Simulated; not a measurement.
## SiO2: a changed input and its effect

System: SiO2 (Pn-3m, 6 atoms in the cell).
Method of the first run: DFT PBE, scalar-relativistic, plane waves, PAW, no spin polarisation (unnamed code).

The structure was made by swapping elements on the sites of another compound; it need not be a known phase. Text and figures count atoms from 1; the logs count them from 0 in places.

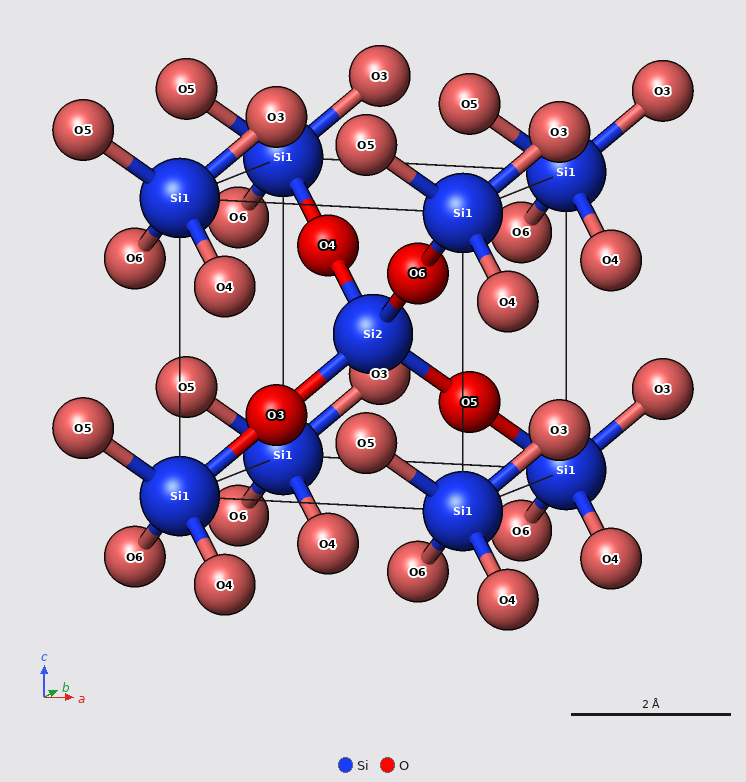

The structure as given in the input (ball-and-stick view of the cell of the calculation, seen slightly off an axis; neighbours outside the cell are drawn fainter; atoms are numbered from 1 in the order of the input). An atom can appear more than once, as a periodic image. Near neighbours in the periodic cell (some may lie outside the picture): Si has 4 O at 1.65 Å; O has 2 Si at 1.65 Å.

### Input, the first run
```yaml
crystal:
  lattice:
    - [3.8079024833, 0.0, 0.0]
    - [0.0, 3.8079024833, 0.0]
    - [0.0, 0.0, 3.8079024833]
  atoms:
    - { symbol: Si, position: [0.0, 0.0, 0.0] }
    - { symbol: Si, position: [0.5, 0.5, 0.5] }
    - { symbol: O, position: [0.25, 0.25, 0.25] }
    - { symbol: O, position: [0.25, 0.75, 0.75] }
    - { symbol: O, position: [0.75, 0.75, 0.25] }
    - { symbol: O, position: [0.75, 0.25, 0.75] }
basis:
  ecutwfc: 420
kpoints:
  mp_grid: { grid: [6, 6, 6] }
hamiltonian:
  xc: pbe
scf:
  occupations: { method: gaussian, width: 0.02 }
output:
  forces: true
  stress: true
  eigenvalues: true
relax:
  adjacent_minimum: "off"
  f_tol: 0.01
  max_steps: 80
  cell: { stress_tol: 0.05 }
```

Command:
```bash
dft run input.yaml --threads 1 --pin off --max-ram 2560MiB --backend cpu --events-out ev --progress --plain --runs-dir out
```

Hardware: 1 thread of Arm Neoverse V1, 24 GiB of memory available, shared host.

### Output, shortened to warnings, some set-up lines, iterations and results (the first run)
```
Basis set: ecut = 420 eV, 1045 PW (Γ), exchange–correlation on 54×54×54 points (8 copies of the dense FFT grid, shifted against one another)
Symmetry: 48 space group operations
k-points: 20 of 216
Initial density: superposition of atomic densities (neutral atoms: chi_scale 0, normalization atom), corrected by the library's trained network
[...]
SCF iter   1: F=—  HF=-3545.838226 eV  |F-HF|=—  |Δ(HF+E_count)|=         —  Δρ=2.83e-3  dr2=3.25e-3  ethr=1.77e-3  ⟨swp⟩=6.4  Hψ=2468  notcnv=0
SCF iter   2: F=—  HF=-3545.838213 eV  |F-HF|=—  |Δ(HF+E_count)|=   1.28e-5  Δρ=1.41e-3  dr2=5.46e-4  ethr=1.02e-5  ⟨swp⟩=2.5  Hψ=883  notcnv=0  defer=35
SCF iter   3: F=—  HF=-3545.838246 eV  |F-HF|=—  |Δ(HF+E_count)|=   3.34e-5  Δρ=4.58e-4  dr2=7.12e-5  ethr=1.71e-6  ⟨swp⟩=2.0  Hψ=685  notcnv=0  defer=35
SCF iter   4: F=—  HF=-3545.838275 eV  |F-HF|=—  |Δ(HF+E_count)|=   2.84e-5  Δρ=6.95e-5  dr2=1.41e-6  ethr=2.22e-7  ⟨swp⟩=3.0  Hψ=802  notcnv=0  defer=35
SCF iter   5: F=-3545.838276 eV  HF=-3545.838276 eV  |F-HF|=1.71e-8  |Δ(HF+E_count)|=   1.42e-6  Δρ=1.14e-5  dr2=4.51e-8  ethr=4.39e-9  ⟨swp⟩=2.4  Hψ=673  notcnv=0  defer=35
SCF iter   6: F=-3545.838276 eV  HF=-3545.838276 eV  |F-HF|=3.13e-9  |Δ(HF+E_count)|=   2.92e-8  Δρ=4.30e-6  dr2=6.00e-9  ethr=1.41e-10  ⟨swp⟩=5.9  Hψ=1919  notcnv=0
SCF 1 converged in 6 iterations: F = -3545.838276 eV  dr2 = 6.00e-9
relax step   1: F+E_penalty+E_count = -3545.83827618 eV  Δ(F+E_penalty+E_count) = +0.000e0 eV  max|allowed force component| = 3.855e-18 eV/Å  Δτ_max = 0.0000 Å  P = +0.004 …
SCF iter   1: F=—  HF=-3545.838260 eV  |F-HF|=—  |Δ(HF+E_count)|=         —  Δρ=3.73e-6  dr2=4.38e-9  ethr=1.94e-7  ⟨swp⟩=3.1  Hψ=3755  notcnv=0
SCF iter   2: F=—  HF=-3545.838276 eV  |F-HF|=—  |Δ(HF+E_count)|=   1.60e-5  Δρ=1.66e-6  dr2=7.07e-10  ethr=1.37e-11  ⟨swp⟩=2.9  Hψ=830  notcnv=0
SCF iter   3: F=—  HF=-3545.838276 eV  |F-HF|=—  |Δ(HF+E_count)|=  6.15e-10  Δρ=5.48e-7  dr2=9.96e-11  ethr=2.21e-12  ⟨swp⟩=2.8  Hψ=833  notcnv=0
SCF iter   4: F=-3545.838276 eV  HF=-3545.838276 eV  |F-HF|=3.64e-12  |Δ(HF+E_count)|=  1.23e-10  Δρ=2.54e-7  dr2=2.29e-11  ethr=1.00e-12  ⟨swp⟩=4.4  Hψ=1518  notcnv=0
SCF 2 converged in 4 iterations: F = -3545.838276 eV  dr2 = 2.29e-11
relax step   2: F+E_penalty+E_count = -3545.83827618 eV  Δ(F+E_penalty+E_count) = -2.845e-9 eV  max|allowed force component| = 3.855e-18 eV/Å  Δτ_max = 0.0000 Å  P = +0.004 …
basis re-selected at this cell: Δ(F+E_penalty+E_count) = -2.845e-9 eV, ΔP = +0.000 GPa vs the last step (what re-selecting the basis moved, of the pressure what is left beyond the Pulay correction that the steps carried, after the strain that the cell walked since its last selection, with what the …
SCF converged after 4 iterations
Free energy (F): -3545.838276 eV
Harris-Foulkes:  -3545.838276 eV  (|F-HF|=3.64e-12)
Internal energy: -3545.838276 eV  (E = F + TS)
E sigma→0 (E₀):  -3545.838276 eV
Fermi energy:    9.437715 eV
--- Per-component energies (eV) ---
  E_band       = -4.858657
  E_kinetic    = 804.765558
  E_local      = -1388.391266  (includes V_loc(G=0)·N_el)
  E_nonlocal   = 238.463238
  E_hartree    = 483.637984
  E_xc         = -407.980074
  E_vxc        = -473.975297  (∫ρ·V_xc dr)
  E_paw        = -1662.276768  (= ΣΔE_a)
  E_vpaw       = -153.007130  (= ΣTr[D̂ρ^β])
  E_aug_tail   = 0.010438  (compensation charges beyond the density's cutoff)
  E_ewald      = -1614.067386
  E_smearing   = -0.000000  (= −TS)
  E_closure    = 0.000000  (closes the sum)
  Σ components = -3545.838276   (vs F -3545.838276, Δ=0.00e0)
--- Forces (eV/Å), atoms counted from 1 ---
  atom   1  Si     0.00000000     0.00000000     0.00000000
  atom   2  Si     0.00000000     0.00000000     0.00000000
  atom   3  O      0.00000000    -0.00000000    -0.00000000
  atom   4  O      0.00000000     0.00000000     0.00000000
  atom   5  O      0.00000000     0.00000000    -0.00000000
  atom   6  O      0.00000000     0.00000000    -0.00000000
  max |Σ_I F_I| component: 9.25e-18 eV/Å
--- Stress (GPa, compression-positive) ---
        0.003627       0.000000      -0.000000
        0.000000       0.003627      -0.000000
        0.000000      -0.000000       0.003627
  P = ⅓ Tr σ = 0.0036 GPa (0.036 kbar)
--- Relaxed structure (1 steps of the walk, 1 accepted, 1 SCFs on fresh bases) ---
  F+E_penalty+E_count = -3545.83827618 eV   max|allowed force component| = 3.855e-18 eV/Å   (the final SCF, on the basis selected at the relaxed cell)
  cell:  # Å, volume = 55.2150 Å³
    - [3.8079024833, 0.0, 0.0]
    - [0.0, 3.8079024833, 0.0]
    - [0.0, 0.0, 3.8079024833]
  atoms:
    - { symbol: Si, position: [0.0, 0.0, 0.0] }
    - { symbol: Si, position: [0.5, 0.5, 0.5] }
    - { symbol: O, position: [0.25, 0.25, 0.25] }
[...]
```

For the second run the input was changed thus:
```diff
-  ecutwfc: 420
+  ecutwfc: "300 eV"
+  ecutrho_ratio: 4
+  pseudopotentials: { kind: paw, source: jth }
```

What does this change do to the results?

The total energies belong to different models, so their difference says nothing on which is more stable or more accurate. The gap on the mesh goes from 4.52 to 4.44 eV. The volume per atom goes from 9.20 to 8.98 Å³. The SCF takes 72 iterations over all geometry steps against 10. On the same kind of shared host the second run took about 4.3 times as long. The two runs start from different initial densities, which also moves the count.

### Output, shortened to warnings, some set-up lines, iterations and results (the second run)
```
Warning: basis.ecutwfc = 300 eV is below the records' recommended 1380 eV, and the density's cutoff is lower with it unless basis.ecutrho_ratio is high enough to keep the records' density cutoff: compare with a run at a higher cutoff
Warning: basis.ecutrho_ratio = 4 (ecutrho = 1200 eV) is below the records' recommended 5520 eV
Warning: [file] the checks of this Si dataset prove no rule for summing its radial tables, as where they were carried onto another mesh than they were made on, and Gregory's rule is taken, under which a leading mesh point left out moves its sums only by what lay on the interval it spanned. That does not make them correct, and they differ from Quantum ESPRESSO's on this file; a re-export a …
Warning: [file] the checks of this O dataset prove no rule for summing its radial tables, as where they were carried onto another mesh than they were made on, and Gregory's rule is taken, under which a leading mesh point left out moves its sums only by what lay on the interval it spanned. That does not make them correct, and they differ from Quantum ESPRESSO's on this file; a re-export a fraction …
Basis set: ecut = 300 eV, 619 PW (Γ), exchange–correlation on 48×48×48 points (8 copies of the dense FFT grid, shifted against one another)
Symmetry: 48 space group operations
k-points: 20 of 216
Initial density: superposition of atomic densities (chi_scale 0.1, normalization cell, long waves kept (reshape's long-wave potential 0.00 eV rms))
[...]
SCF iter   1: F=—  HF=-3538.819128 eV  |F-HF|=—  |Δ(HF+E_count)|=         —  Δρ=1.27e-1  dr2=7.54e0  ethr=3.10e-3  ⟨swp⟩=10.9  Hψ=3350  notcnv=0
SCF iter   2: F=—  HF=-3536.890923 eV  |F-HF|=—  |Δ(HF+E_count)|=    1.93e0  Δρ=5.95e-2  dr2=8.05e-1  ethr=3.10e-3  ⟨swp⟩=2.6  Hψ=1026  notcnv=0  defer=38
SCF iter   3: F=—  HF=-3536.773414 eV  |F-HF|=—  |Δ(HF+E_count)|=   1.18e-1  Δρ=2.28e-2  dr2=1.34e-1  ethr=2.52e-3  ⟨swp⟩=1.2  Hψ=412  notcnv=0  defer=38
SCF iter   4: F=—  HF=-3536.767326 eV  |F-HF|=—  |Δ(HF+E_count)|=   6.09e-3  Δρ=1.92e-3  dr2=1.01e-3  ethr=4.18e-4  ⟨swp⟩=2.5  Hψ=604  notcnv=0  defer=38
SCF iter   5: F=—  HF=-3536.769309 eV  |F-HF|=—  |Δ(HF+E_count)|=   1.98e-3  Δρ=2.36e-4  dr2=2.42e-5  ethr=3.15e-6  ⟨swp⟩=2.4  Hψ=821  notcnv=0  defer=38
[... 90 lines ...]
SCF iter   4: F=—  HF=-3536.712853 eV  |F-HF|=—  |Δ(HF+E_count)|=   3.18e-9  Δρ=3.64e-6  dr2=2.37e-9  ethr=2.04e-11  ⟨swp⟩=1.0  Hψ=440  notcnv=0
SCF iter   5: F=—  HF=-3536.712853 eV  |F-HF|=—  |Δ(HF+E_count)|=   2.12e-9  Δρ=8.20e-7  dr2=1.28e-10  ethr=7.42e-12  ⟨swp⟩=3.0  Hψ=803  notcnv=0
SCF iter   6: F=-3536.712853 eV  HF=-3536.712853 eV  |F-HF|=3.46e-11  |Δ(HF+E_count)|=  8.00e-11  Δρ=5.38e-7  dr2=5.82e-11  ethr=1.00e-12  ⟨swp⟩=5.7  Hψ=1849  notcnv=0
SCF 14 converged in 6 iterations: F = -3536.712853 eV  dr2 = 5.82e-11
relax step  14: F+E_penalty+E_count = -3536.71285304 eV  Δ(F+E_penalty+E_count) = -1.837e-10 eV  max|allowed force component| = 3.238e-17 eV/Å  Δτ_max = 0.0000 Å  P = -0.009 …
basis re-selected at this cell: Δ(F+E_penalty+E_count) = -1.837e-10 eV, ΔP = -0.004 GPa vs the last step (what re-selecting the basis moved, of the pressure what is left beyond the Pulay correction that the steps carried, after the strain that the cell walked since its last selection, with what the …
SCF converged after 6 iterations
Free energy (F): -3536.712853 eV
Harris-Foulkes:  -3536.712853 eV  (|F-HF|=3.46e-11)
Internal energy: -3536.712853 eV  (E = F + TS)
E sigma→0 (E₀):  -3536.712853 eV
Fermi energy:    9.866833 eV
--- Per-component energies (eV) ---
  E_band       = 1.264015
  E_kinetic    = 959.250910
  E_local      = -1506.284544  (includes V_loc(G=0)·N_el)
  E_nonlocal   = 237.666507
  E_hartree    = 471.996181
  E_xc         = -463.959496
  E_vxc        = -527.309034  (∫ρ·V_xc dr)
  E_paw        = -1608.315745  (= ΣΔE_a)
  E_vpaw       = -106.058324  (= ΣTr[D̂ρ^β])
  E_aug_tail   = 0.005955  (compensation charges beyond the density's cutoff)
  E_ewald      = -1627.072622
  E_smearing   = -0.000000  (= −TS)
  E_closure    = 0.000000  (closes the sum)
  Σ components = -3536.712853   (vs F -3536.712853, Δ=0.00e0)
--- Forces (eV/Å), atoms counted from 1 ---
  atom   1  Si     0.00000000    -0.00000000     0.00000000
  atom   2  Si     0.00000000     0.00000000    -0.00000000
  atom   3  O     -0.00000000     0.00000000     0.00000000
  atom   4  O     -0.00000000     0.00000000    -0.00000000
  atom   5  O     -0.00000000    -0.00000000     0.00000000
  atom   6  O     -0.00000000    -0.00000000     0.00000000
  max |Σ_I F_I| component: 2.87e-29 eV/Å
--- Stress (GPa, compression-positive) ---
       -0.008907      -0.000000       0.000000
       -0.000000      -0.008907      -0.000000
        0.000000      -0.000000      -0.008907
  P = ⅓ Tr σ = -0.0089 GPa (-0.089 kbar)
--- Relaxed structure (9 steps of the walk, 9 accepted, 5 SCFs on fresh bases) ---
  F+E_penalty+E_count = -3536.71285304 eV   max|allowed force component| = 3.238e-17 eV/Å   (the final SCF, on the basis selected at the relaxed cell)
  cell:  # Å, volume = 53.9016 Å³
    - [3.7774658149471554, -5.466832394224185e-34, -3.199852355518376e-34]
    - [-1.6149725054497133e-34, 3.7774658149471554, -1.6049416203226965e-35]
    - [-3.199852355518376e-34, -4.81482486096809e-35, 3.7774658149471554]
  atoms:
[...]
```

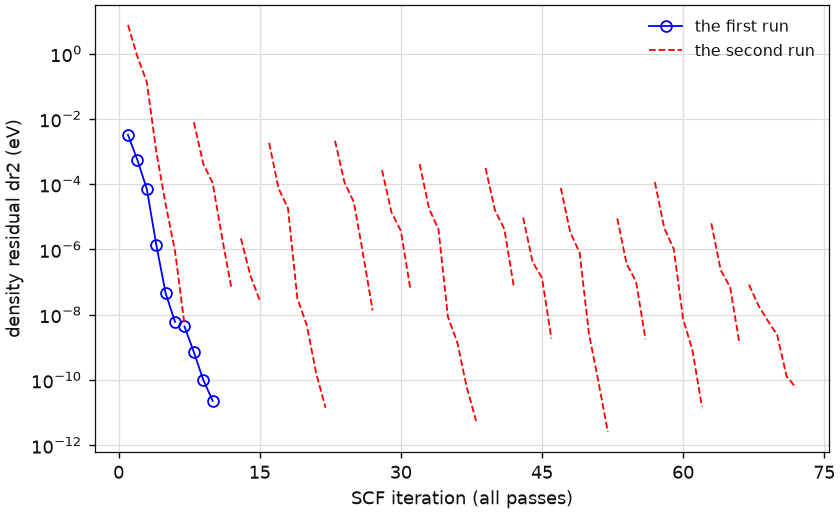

Convergence of the two runs: density residual dr2 against the SCF iteration. A break in a curve parts two SCF passes. The first run takes 10 iterations in all, and the second run takes 72.

### The two runs side by side

| quantity | the first run | the second run |
| --- | --- | --- |
| outcome | converged | converged |
| free energy per atom (eV) | −590.9730 | −589.4521 |
| gap on the mesh (eV) | 4.52 | 4.44 |
| pressure (GPa) | 0.00 | −0.01 |
| volume per atom (Å³) | 9.20 | 8.98 |
| largest force (eV/Å) | 0.000 | 0.000 |
| SCF iterations | 10 | 72 |
| irreducible k-points | 20 | 20 |
| wall time (shared host) | 3.4 s | 15 s |

For the second run: These settings are looser than, or depart from, a standard set-up, so the numbers are not reference values for this system. Warnings: the cutoff is below the recommended one. The mesh needn't hold the band edges, so the true gap of this method can differ.
